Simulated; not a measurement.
## Zn$_{32}$Se$_{32}$: geometry relaxation (part 2 of 2)

The same run, continued: Zn$_{32}$Se$_{32}$ (F-43m, 64 atoms in the cell); DFT, PBEsol, PAW, plane waves; cutoff 420 eV, 1×1×1 k-mesh, Fermi–Dirac smearing of 0.01 eV. The structure was built on a prototype by a generator.

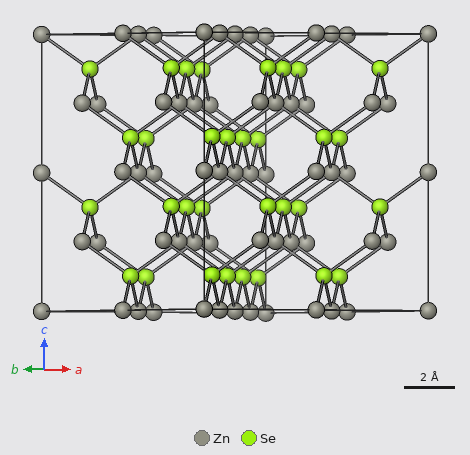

The structure as given in the input (ball-and-stick view of the cell of the calculation, seen at an oblique angle).

Output, continued
```
--- Forces (eV/Å), atoms counted from 1 ---
  atom   1  Zn     0.00000000     0.00000000    -0.00000000
  atom   2  Zn     0.00000000     0.00000000    -0.00000000
  atom   3  Zn     0.00000000     0.00000000     0.00000000
  atom   4  Zn     0.00000000     0.00000000    -0.00000000
  atom   5  Zn    -0.00000000     0.00000000     0.00000000
  atom   6  Zn    -0.00000000     0.00000000     0.00000000
  atom   7  Zn    -0.00000000     0.00000000    -0.00000000
  atom   8  Zn    -0.00000000    -0.00000000    -0.00000000
  atom   9  Zn     0.00000000     0.00000000     0.00000000
  atom  10  Zn     0.00000000     0.00000000     0.00000000
  atom  11  Zn     0.00000000     0.00000000     0.00000000
  atom  12  Zn     0.00000000     0.00000000     0.00000000
  atom  13  Zn    -0.00000000    -0.00000000    -0.00000000
  atom  14  Zn    -0.00000000    -0.00000000    -0.00000000
  atom  15  Zn    -0.00000000     0.00000000    -0.00000000
  atom  16  Zn    -0.00000000     0.00000000    -0.00000000
  atom  17  Zn     0.00000000     0.00000000     0.00000000
  atom  18  Zn     0.00000000     0.00000000     0.00000000
  atom  19  Zn    -0.00000000     0.00000000     0.00000000
  atom  20  Zn     0.00000000     0.00000000     0.00000000
  atom  21  Zn    -0.00000000    -0.00000000    -0.00000000
  atom  22  Zn    -0.00000000    -0.00000000    -0.00000000
  atom  23  Zn    -0.00000000    -0.00000000    -0.00000000
  atom  24  Zn    -0.00000000    -0.00000000    -0.00000000
  atom  25  Zn     0.00000000     0.00000000     0.00000000
  atom  26  Zn     0.00000000     0.00000000     0.00000000
  atom  27  Zn     0.00000000     0.00000000    -0.00000000
  atom  28  Zn     0.00000000     0.00000000     0.00000000
  atom  29  Zn    -0.00000000     0.00000000     0.00000000
  atom  30  Zn    -0.00000000     0.00000000     0.00000000
  atom  31  Zn    -0.00000000     0.00000000     0.00000000
  atom  32  Zn    -0.00000000     0.00000000     0.00000000
  atom  33  Se     0.00000000     0.00000000     0.00000000
  atom  34  Se     0.00000000     0.00000000     0.00000000
  atom  35  Se    -0.00000000    -0.00000000     0.00000000
  atom  36  Se     0.00000000     0.00000000     0.00000000
  atom  37  Se     0.00000000     0.00000000     0.00000000
  atom  38  Se    -0.00000000     0.00000000     0.00000000
  atom  39  Se    -0.00000000    -0.00000000     0.00000000
  atom  40  Se    -0.00000000    -0.00000000     0.00000000
  atom  41  Se    -0.00000000     0.00000000     0.00000000
  atom  42  Se     0.00000000     0.00000000     0.00000000
  atom  43  Se    -0.00000000     0.00000000     0.00000000
  atom  44  Se    -0.00000000     0.00000000     0.00000000
  atom  45  Se    -0.00000000     0.00000000     0.00000000
  atom  46  Se     0.00000000     0.00000000     0.00000000
  atom  47  Se    -0.00000000     0.00000000     0.00000000
  atom  48  Se     0.00000000     0.00000000     0.00000000
  atom  49  Se     0.00000000     0.00000000     0.00000000
  atom  50  Se    -0.00000000     0.00000000     0.00000000
  atom  51  Se     0.00000000     0.00000000     0.00000000
  atom  52  Se    -0.00000000    -0.00000000     0.00000000
  atom  53  Se     0.00000000     0.00000000     0.00000000
  atom  54  Se     0.00000000     0.00000000     0.00000000
  atom  55  Se     0.00000000     0.00000000     0.00000000
  atom  56  Se    -0.00000000     0.00000000     0.00000000
  atom  57  Se    -0.00000000     0.00000000     0.00000000
  atom  58  Se     0.00000000     0.00000000     0.00000000
  atom  59  Se     0.00000000     0.00000000     0.00000000
  atom  60  Se     0.00000000     0.00000000     0.00000000
  atom  61  Se     0.00000000    -0.00000000     0.00000000
  atom  62  Se    -0.00000000     0.00000000     0.00000000
  atom  63  Se     0.00000000     0.00000000     0.00000000
  atom  64  Se     0.00000000     0.00000000     0.00000000
  max |Σ_I F_I| component: 1.06e-24 eV/Å
--- Stress (GPa, compression-positive) ---
       -0.000090       0.000000       0.000000
        0.000000      -0.000090      -0.000000
        0.000000      -0.000000      -0.000090
  P = ⅓ Tr σ = -0.0001 GPa (-0.001 kbar)
--- Band table (eV) ---
  k-point 0: bands = ["-40.0582", "-40.0582", "-40.0582", "-40.0582", "-40.0582", "-40.0582", "-40.0582", "-40.0582", "-40.0582", "-40.0582", ... 328 levels left out ..., "0.7379", "0.7379", "0.7379", "0.7379", "0.7379", "0.7379", "0.7379", "0.7379", "0.7379", "0.7379", "0.7379", "0.7379", "0.7379", "0.7379", "2.1393", "2.1393", "2.1393", "2.1393", "2.1393", "2.1393", "2.1393", "2.1393", "2.1393", "2.1393", "2.1393", "2.1393", "2.1393", "2.1393", "2.1393",
      "2.1393", "2.1393", "2.1393", "2.1393", "2.1393", "2.1393", "2.1393", "2.1393", "2.1393", "3.7184", "3.7184", "3.7184", "3.7184", "3.7184", "3.7184", "3.7184", "3.7184", "4.3147", "4.3147", "4.3147", "4.3147", "4.3147", "4.3147", "4.3147", "4.3147", "4.3147", "4.3147", "4.3147", "4.3147", "4.3147", "4.3147", "4.3147", "4.3147", "4.3147", "4.3147", "4.3147", "4.3147", "4.3147", "4.3147", "4.3147",
      "4.3147", "5.1994", "5.1994", "5.1994", "5.1994", "5.1994", "5.1994", "5.1994", "5.1994", "5.1994", "5.1994", "5.1994", "5.1994", "5.1994", "5.1994", "5.1994", "5.1994", "5.1994", "5.1994", "5.1994", "5.1994", "5.1994", "5.1994", "5.1994", "5.1994", "6.3484", "6.3484", "6.3484", "6.3484", "6.3484", "6.3484", "6.3484", "6.3484", "6.3484", "6.3484", "6.3484", "6.3484", "6.3484", "6.3484", "6.3484",
      "6.3484", "9.5118", "9.5118", "9.5118", "9.5118", "9.5118", "9.5118", "9.5118", "9.5118", "10.4789", "10.4789", "10.4789", "10.4789", "10.4789", "10.4789", "10.4789", "10.4789", "10.4789", "10.4789", "10.4789", "10.4789", "10.4789", "10.4789", "10.4789", "10.4789", "10.4789", "10.4789", "10.4789", "10.4789", "10.4789", "10.4789", "10.4789", "10.4789", "12.3752", "12.3752", "12.3752", "12.3752", "12.3752", "12.3752", "12.3752",
      "12.3752", "12.3752", "12.3752", "12.3752", "12.3752", "12.3752", "12.3752", "12.3752", "12.3752", "12.3752", "12.3752", "12.3752", "12.3752", "12.3752", "12.3752", "12.3752", "12.3752", "13.2016", "13.2016", "13.2016", "13.2016", "13.2016", "13.2016", "13.2016", "13.2016", "13.2016", "13.2016", "13.2016", "13.2016", "13.2016", "13.2016", "13.2016", "13.2016", "13.3243", "13.3243", "13.3243", "13.3243", "13.3243", "13.3243", "13.3243",
      "13.3243", "14.2726", "14.2726", "14.2726", "14.2726", "14.2726", "14.2726", "14.2726", "14.2726", "14.2726", "14.2726"]
--- Relaxed structure (3 steps of the walk, 3 accepted, 1 SCFs on fresh bases) ---
  F+E_penalty+E_count = -278604.46523466 eV   max|allowed force component| = 8.014e-26 eV/Å   (the final SCF, on the basis selected at the relaxed cell)
  cell:  # Å, volume = 1439.1633 Å³
    - [11.29024472561044, 3.5967712227141834e-99, -3.605557788435378e-99]
    - [3.5967712227141834e-99, 11.29024472561044, 1.9187212813687246e-98]
    - [-3.605557788435378e-99, 1.9187212813687246e-98, 11.29024472561044]
  atoms:
    - { symbol: Zn, position: [-3.219196819399474e-36, -5.696585128333986e-37, -9.30303384036136e-37] }
    - { symbol: Zn, position: [-3.397258742543299e-36, -3.5472488682481417e-38, 0.5000000000000001] }
    - { symbol: Zn, position: [-3.664351181500013e-36, 0.5000000000000001, 6.722525491713016e-37] }
    - { symbol: Zn, position: [-9.043932742115592e-37, 0.5000000000000001, 0.5000000000000001] }
    - { symbol: Zn, position: [0.5000000000000001, -4.665080322653348e-36, -1.642550409962897e-36] }
    - { symbol: Zn, position: [0.5000000000000001, 3.169638511420958e-36, 0.5000000000000001] }
    - { symbol: Zn, position: [0.5000000000000001, 0.5000000000000001, -1.1973957566596621e-36] }
    - { symbol: Zn, position: [0.5000000000000001, 0.5000000000000001, 0.5000000000000001] }
    - { symbol: Zn, position: [0.25000000000000006, 0.25000000000000006, 8.503146991746298e-37] }
    - { symbol: Zn, position: [0.25000000000000006, 0.25000000000000006, 0.5000000000000001] }
    - { symbol: Zn, position: [0.25000000000000006, 0.7500000000000002, 3.161296209349738e-37] }
    - { symbol: Zn, position: [0.25000000000000006, 0.7500000000000002, 0.5000000000000001] }
    - { symbol: Zn, position: [0.7500000000000002, 0.25000000000000006, 6.72252984317015e-37] }
    - { symbol: Zn, position: [0.7500000000000002, 0.25000000000000006, 0.5000000000000001] }
    - { symbol: Zn, position: [0.7500000000000002, 0.7500000000000002, -2.1805587520376672e-37] }
    - { symbol: Zn, position: [0.7500000000000002, 0.7500000000000002, 0.5000000000000001] }
    - { symbol: Zn, position: [0.25000000000000006, -1.54899826228625e-36, 0.25000000000000006] }
    - { symbol: Zn, position: [0.25000000000000006, 5.355812265019845e-38, 0.7500000000000002] }
    - { symbol: Zn, position: [0.25000000000000006, 0.5000000000000001, 0.25000000000000006] }
    - { symbol: Zn, position: [0.25000000000000006, 0.5000000000000001, 0.7500000000000002] }
    - { symbol: Zn, position: [0.7500000000000002, 1.7451449331863997e-36, 0.25000000000000006] }
    - { symbol: Zn, position: [0.7500000000000002, 6.767740841886048e-37, 0.7500000000000002] }
    - { symbol: Zn, position: [0.7500000000000002, 0.5000000000000001, 0.25000000000000006] }
    - { symbol: Zn, position: [0.7500000000000002, 0.5000000000000001, 0.7500000000000002] }
    - { symbol: Zn, position: [5.4168004034892934e-36, 0.25000000000000006, 0.25000000000000006] }
    - { symbol: Zn, position: [-3.6643514309127996e-36, 0.25000000000000006, 0.7500000000000002] }
    - { symbol: Zn, position: [-6.424309262913086e-36, 0.7500000000000002, 0.25000000000000006] }
    - { symbol: Zn, position: [1.209411753578032e-35, 0.7500000000000002, 0.7500000000000002] }
    - { symbol: Zn, position: [0.5000000000000001, 0.25000000000000006, 0.25000000000000006] }
    - { symbol: Zn, position: [0.5000000000000001, 0.25000000000000006, 0.7500000000000002] }
    - { symbol: Zn, position: [0.5000000000000001, 0.7500000000000002, 0.25000000000000006] }
    - { symbol: Zn, position: [0.5000000000000001, 0.7500000000000002, 0.7500000000000002] }
    - { symbol: Se, position: [0.12500000000000003, 0.12500000000000003, 0.12500000000000003] }
    - { symbol: Se, position: [0.12500000000000003, 0.12500000000000003, 0.6250000000000001] }
    - { symbol: Se, position: [0.12500000000000003, 0.6250000000000001, 0.12500000000000003] }
    - { symbol: Se, position: [0.12500000000000003, 0.6250000000000001, 0.6250000000000001] }
    - { symbol: Se, position: [0.6250000000000001, 0.12500000000000003, 0.12500000000000003] }
    - { symbol: Se, position: [0.6250000000000001, 0.12500000000000003, 0.6250000000000001] }
    - { symbol: Se, position: [0.6250000000000001, 0.6250000000000001, 0.12500000000000003] }
    - { symbol: Se, position: [0.6250000000000001, 0.6250000000000001, 0.6250000000000001] }
    - { symbol: Se, position: [0.3750000000000001, 0.3750000000000001, 0.12500000000000003] }
    - { symbol: Se, position: [0.3750000000000001, 0.3750000000000001, 0.6250000000000001] }
    - { symbol: Se, position: [0.3750000000000001, 0.8750000000000002, 0.12500000000000003] }
    - { symbol: Se, position: [0.3750000000000001, 0.8750000000000002, 0.6250000000000001] }
    - { symbol: Se, position: [0.8750000000000002, 0.3750000000000001, 0.12500000000000003] }
    - { symbol: Se, position: [0.8750000000000002, 0.3750000000000001, 0.6250000000000001] }
    - { symbol: Se, position: [0.8750000000000002, 0.8750000000000002, 0.12500000000000003] }
    - { symbol: Se, position: [0.8750000000000002, 0.8750000000000002, 0.6250000000000001] }
    - { symbol: Se, position: [0.3750000000000001, 0.12500000000000003, 0.3750000000000001] }
    - { symbol: Se, position: [0.3750000000000001, 0.12500000000000003, 0.8750000000000002] }
    - { symbol: Se, position: [0.3750000000000001, 0.6250000000000001, 0.3750000000000001] }
    - { symbol: Se, position: [0.3750000000000001, 0.6250000000000001, 0.8750000000000002] }
    - { symbol: Se, position: [0.8750000000000002, 0.12500000000000003, 0.3750000000000001] }
    - { symbol: Se, position: [0.8750000000000002, 0.12500000000000003, 0.8750000000000002] }
    - { symbol: Se, position: [0.8750000000000002, 0.6250000000000001, 0.3750000000000001] }
    - { symbol: Se, position: [0.8750000000000002, 0.6250000000000001, 0.8750000000000002] }
    - { symbol: Se, position: [0.12500000000000003, 0.3750000000000001, 0.3750000000000001] }
    - { symbol: Se, position: [0.12500000000000003, 0.3750000000000001, 0.8750000000000002] }
    - { symbol: Se, position: [0.12500000000000003, 0.8750000000000002, 0.3750000000000001] }
    - { symbol: Se, position: [0.12500000000000003, 0.8750000000000002, 0.8750000000000002] }
    - { symbol: Se, position: [0.6250000000000001, 0.3750000000000001, 0.3750000000000001] }
    - { symbol: Se, position: [0.6250000000000001, 0.3750000000000001, 0.8750000000000002] }
    - { symbol: Se, position: [0.6250000000000001, 0.8750000000000002, 0.3750000000000001] }
    - { symbol: Se, position: [0.6250000000000001, 0.8750000000000002, 0.8750000000000002] }
--- Löwdin populations: 64 sites ---
  site symbol       q [e]
     0     Zn     10.7598
     1     Zn     10.7598
     2     Zn     10.7598
     3     Zn     10.7598
     4     Zn     10.7598
     5     Zn     10.7598
     6     Zn     10.7598
     7     Zn     10.7598
     8     Zn     10.7598
     9     Zn     10.7598
    10     Zn     10.7598
    11     Zn     10.7598
    12     Zn     10.7598
    13     Zn     10.7598
    14     Zn     10.7598
    15     Zn     10.7598
    16     Zn     10.7598
    17     Zn     10.7598
    18     Zn     10.7598
    19     Zn     10.7598
    20     Zn     10.7598
    21     Zn     10.7598
    22     Zn     10.7598
    23     Zn     10.7598
    24     Zn     10.7598
    25     Zn     10.7598
    26     Zn     10.7598
    27     Zn     10.7598
    28     Zn     10.7598
    29     Zn     10.7598
    30     Zn     10.7598
    31     Zn     10.7598
    32     Se     17.0425
    33     Se     17.0425
    34     Se     17.0425
    35     Se     17.0425
    36     Se     17.0425
    37     Se     17.0425
    38     Se     17.0425
    39     Se     17.0425
    40     Se     17.0425
    41     Se     17.0425
    42     Se     17.0425
    43     Se     17.0425
    44     Se     17.0425
    45     Se     17.0425
    46     Se     17.0425
    47     Se     17.0425
    48     Se     17.0425
    49     Se     17.0425
    50     Se     17.0425
    51     Se     17.0425
    52     Se     17.0425
    53     Se     17.0425
    54     Se     17.0425
    55     Se     17.0425
    56     Se     17.0425
    57     Se     17.0425
    58     Se     17.0425
    59     Se     17.0425
    60     Se     17.0425
    61     Se     17.0425
    62     Se     17.0425
    63     Se     17.0425
  spilling = 0.007061 (of n_electrons = 896.000000)
```

Results in brief

| quantity | value |
| --- | --- |
| outcome | converged |
| space group (tolerance 0.01 Å) | F-43m (216) |
| electrons treated | 896 |
| free energy | −278604.4652 eV |
| Fermi energy | 7.934 eV |
| pressure | 0.00 GPa |
| largest force (length of the vector) at the end | under 0.001 eV/Å |
| final cell | a = 11.290 Å, b = 11.290 Å, c = 11.290 Å, α = 90.00°, β = 90.00°, γ = 90.00° |
| wall time | 9.5 s (CPU time 10 s) |
| peak memory | 2.2 GiB |

Remarks

The k-point mesh may be coarse for a cell of this size, so the results may not be converged.

Hardware used: one NVIDIA GB300 GPU, with 8 threads of Arm Neoverse V2. The host was shared, and the program was a development build.
